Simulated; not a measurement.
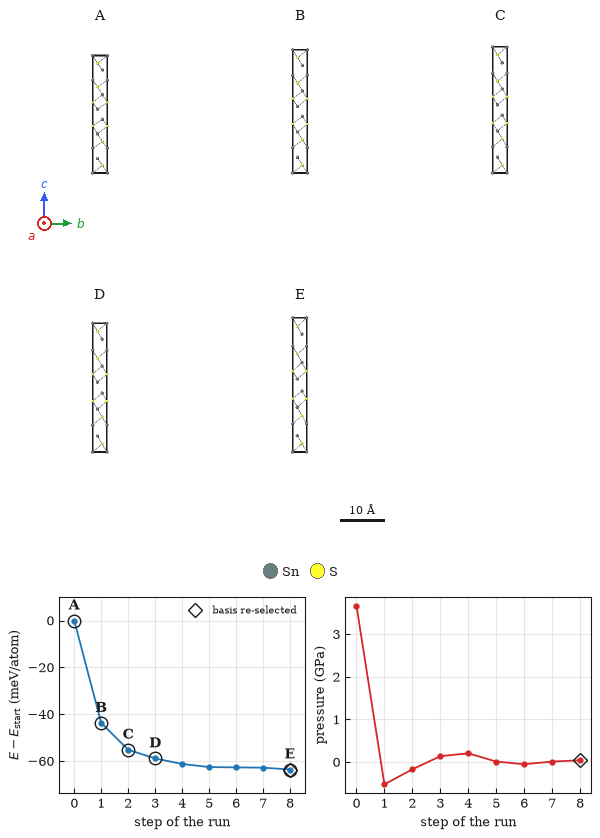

Frames of a relaxation of solid Sn3S2 (built on the tetradymite_166 type) (coarse preliminary run), marked on the history of the run. A ball-and-stick model of the conventional cell (3 times the calculation's cell), seen along the a axis. Lengths and directions refer to the drawn axes.

Case: anti-tetradymite type (R-3m, No. 166).

Level of theory: DFT PBE, scalar-relativistic, plane waves, PAW.

Input file:
```yaml
crystal:
  lattice:
    - [1.9601935507, 1.1317182741, 9.0864914265]
    - [-1.9601935507, 1.1317182741, 9.0864914265]
    - [0.0, -2.2634365482, 9.0864914265]
  atoms:
    - { symbol: Sn, position: [0.0, 0.0, 0.0] }
    - { symbol: Sn, position: [0.2095, 0.2095, 0.2095] }
    - { symbol: Sn, position: [0.7905, 0.7905, 0.7905] }
    - { symbol: S, position: [0.4, 0.4, 0.4] }
    - { symbol: S, position: [0.6, 0.6, 0.6] }
basis:
  ecutwfc: 420
kpoints:
  mp_grid: { grid: [6, 6, 6] }
hamiltonian:
  xc: pbe
scf:
  occupations: { method: gaussian, width: 0.1 }
  lower_state_search: "off"
output:
  forces: true
  stress: true
  eigenvalues: true
relax:
  adjacent_minimum: "off"
  f_tol: 0.04
  max_steps: 70
  cell: { stress_tol: 0.4 }
```

Launched with:
```bash
dft run input.yaml --threads 1 --pin off --max-ram 2560MiB --backend cpu --events-out ev --progress --plain --runs-dir out
```

> What happens along the run?

After 7 accepted moves (8 points after the start) the energy has fallen by 63.6 meV per atom. Largest force component: 0.75 eV/Å at the start, 0.0095 eV/Å at the end. The pressure goes from 3.67 to 0.04 GPa. At 1 point the geometry stayed and the basis and grid were re-selected for the new cell (energy shift of 0.8 meV per atom at most each time). The largest moves relative to the cell, 0.083 Å, are those of S4 and S5. S4 goes along −c. By element the largest moves are S 0.083 Å, Sn 0.057 Å. The drawn cell changes as follows: a = b 3.920 → 3.733 Å (−4.8 %), c 27.259 → 31.146 Å (+14.3 %); the volume changes by +3.6 %. Near-neighbour distances that change, for instance: Sn2–S5 2.748 → 2.812 Å, Sn1–S4 2.903 → 2.935 Å. Bond angles that change, for instance: Sn3–S4–Sn3 91.0° → 83.2°, S4–Sn3–S4 91.0° → 83.2°, Sn1–S4–Sn3 91.9° → 98.9°. The space group stays R-3m (No. 166). Energy changes below include the shifts from bases selected anew. From step 0 to 1: Sn atoms move most (0.09 Å), volume +5.1 %, energy −43.7 meV per atom. From step 1 to 2: S atoms move most (0.07 Å), volume −1.0 %, energy −11.4 meV per atom. From step 2 to 3: Sn atoms move most (0.05 Å), volume −0.5 %, energy −3.7 meV per atom. From step 3 to 8: S atoms move most (0.08 Å), volume +0.1 %, energy −4.7 meV per atom.

```
step  E − E(0), meV/atom  largest force component, eV/Å  pressure, GPa  volume, Å³/atom                      note
   0                0.00                         0.7464           3.67           24.189                          
   1              -43.75                         0.1904          -0.52           25.418                          
   2              -55.17                         0.1359          -0.17           25.155                          
   3              -58.88                         0.1072           0.14           25.017                          
   4              -61.22                         0.0933           0.20           25.019                          
   5              -62.55                         0.0406           0.01           25.053                          
   6              -62.68                         0.0470          -0.05           25.155                          
   7              -62.81                         0.0087           0.01           25.054                          
   8              -63.59                         0.0095           0.04           25.054  same geometry, new basis
```

Time and hardware: the PBE cell relaxation behind this (5 atoms in its input) took 83 s on one thread of Arm Neoverse V1, with a peak memory of 0.42 GiB. The host was shared, so the time is rough. The program was a development build.
